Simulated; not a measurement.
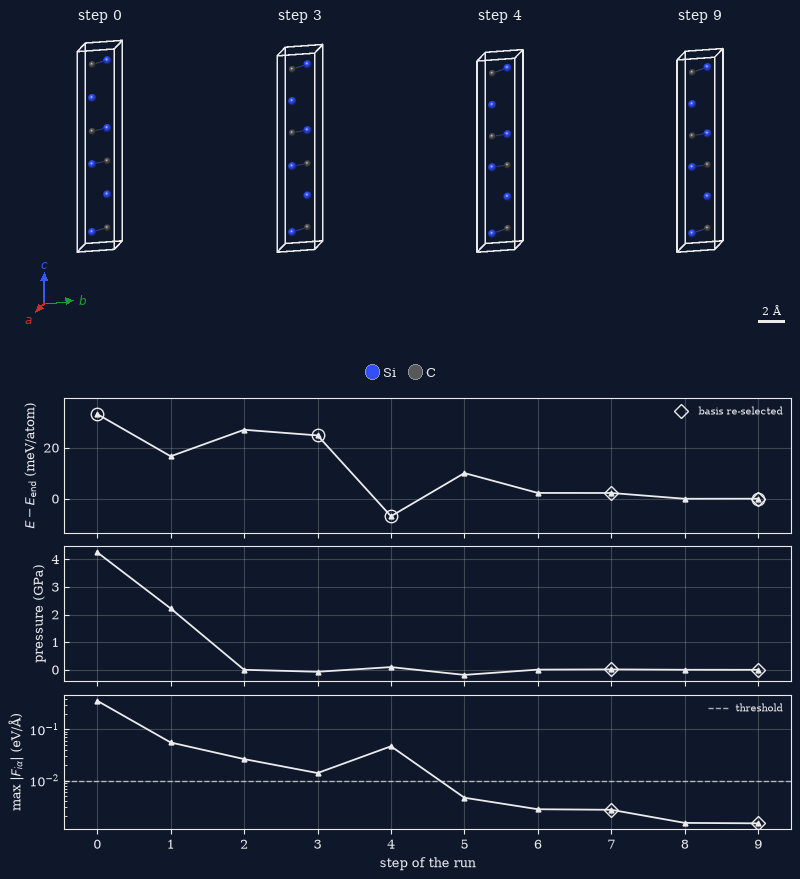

Frames of a relaxation of solid Si₃C₂ (a generated structure, set up in P6_3/mmc) (cell charge +1), marked on the history of the run. Style: ball-and-stick. Shown: the cell of the calculation, slightly off an axis.

All numbers below come from an electronic-structure code, DFT PBE, scalar-relativistic, plane waves, PAW; settings changed.

The input:
```yaml
crystal:
  lattice:
    - [3.0987734086, 0.0, 0.0]
    - [-1.5493867043, 2.6836164924, 0.0]
    - [0.0, 0.0, 16.3816035206]
  atoms:
    - { symbol: Si, position: [0.3333333333, 0.6666666667, 0.25] }
    - { symbol: Si, position: [0.3333333333, 0.6666666667, 0.5808264937] }
    - { symbol: Si, position: [0.3333333333, 0.6666666667, 0.9191735063] }
    - { symbol: Si, position: [0.6666666667, 0.3333333333, 0.0808264937] }
    - { symbol: Si, position: [0.6666666667, 0.3333333333, 0.4191735063] }
    - { symbol: Si, position: [0.6666666667, 0.3333333333, 0.75] }
    - { symbol: C, position: [0.3333333333, 0.6666666667, 0.0833830195] }
    - { symbol: C, position: [0.3333333333, 0.6666666667, 0.4166169805] }
    - { symbol: C, position: [0.6666666667, 0.3333333333, 0.5833830195] }
    - { symbol: C, position: [0.6666666667, 0.3333333333, 0.9166169805] }
basis:
  ecutwfc: 420
kpoints:
  mp_grid: { grid: [12, 12, 4] }
hamiltonian:
  xc: pbe
scf:
  occupations: { method: gaussian, width: 0.1 }
  mixing: { preconditioner: kerker_dos }
output:
  forces: true
  eigenvalues: true
  stress: true
relax:
  adjacent_minimum: "off"
  f_tol: 0.01
  max_steps: 80
  cell: { stress_tol: 0.05 }
total_charge: 1
```

Launched with:
```bash
dft run input.yaml --threads 1 --pin off --max-ram 2560MiB --backend cpu --events-out ev --progress --plain --runs-dir out
```

Q: Describe the path.

A: The largest moves relative to the cell, 0.048 Å, are those of Si2, Si3, Si4 and Si5. Si5 goes along +c. By element the largest moves are Si 0.048 Å, C 0.031 Å. The volume changes by −1.3 %, with a = b 3.099 → 3.144 Å (+1.4 %), c 16.382 → 15.712 Å (−4.1 %). Near-neighbour distances that change, for instance: Si2–C9 1.790 → 1.819 Å. The space group stays P6_3/mmc (No. 194). The energy falls by 33.2 meV per atom in 7 accepted moves (9 points after the start). Largest force component: 0.36 eV/Å at the start, 0.0015 eV/Å at the end. Pressure: 4.25 GPa at the start and 0.00 GPa at the end. The SCF was repeated twice at an unchanged geometry on a basis and grid sized afresh for the cell, which shifted the energy by less than 0.05 meV per atom at most. Cost: 2.4 min on 1 thread of Intel(R) Xeon(R) Processor @ 2.70GHz, with other jobs on the host, peak memory 0.52 GiB. Energy changes below include the shifts from bases selected anew. From step 0 to 3: C atoms move most (0.08 Å), volume +0.3 %, energy −8.4 meV per atom. From step 3 to 4: Si atoms move most (0.09 Å), volume −2.1 %, energy −31.7 meV per atom. From step 4 to 9: Si atoms move most (0.02 Å), volume +0.5 %, energy +6.9 meV per atom.

| step | E − E(0), meV/atom | largest force component, eV/Å | pressure, GPa | volume, Å³/atom | note |
| --- | --- | --- | --- | --- | --- |
| 0 | 0.00 | 0.3641 | 4.25 | 13.623 |  |
| 1 | -16.56 | 0.0557 | 2.22 | 13.576 |  |
| 2 | -6.16 | 0.0264 | 0.00 | 13.689 |  |
| 3 | -8.36 | 0.0141 | -0.07 | 13.669 |  |
| 4 | -40.09 | 0.0470 | 0.10 | 13.385 |  |
| 5 | -23.14 | 0.0046 | -0.19 | 13.538 |  |
| 6 | -30.94 | 0.0028 | 0.00 | 13.468 |  |
| 7 | -30.96 | 0.0027 | 0.01 | 13.468 | same geometry, new basis |
| 8 | -33.23 | 0.0015 | 0.00 | 13.448 |  |
| 9 | -33.21 | 0.0015 | 0.00 | 13.448 | same geometry, new basis |

Limits of the set-up: the cell is charged, on a uniform background, and energies carry no finite-size correction.
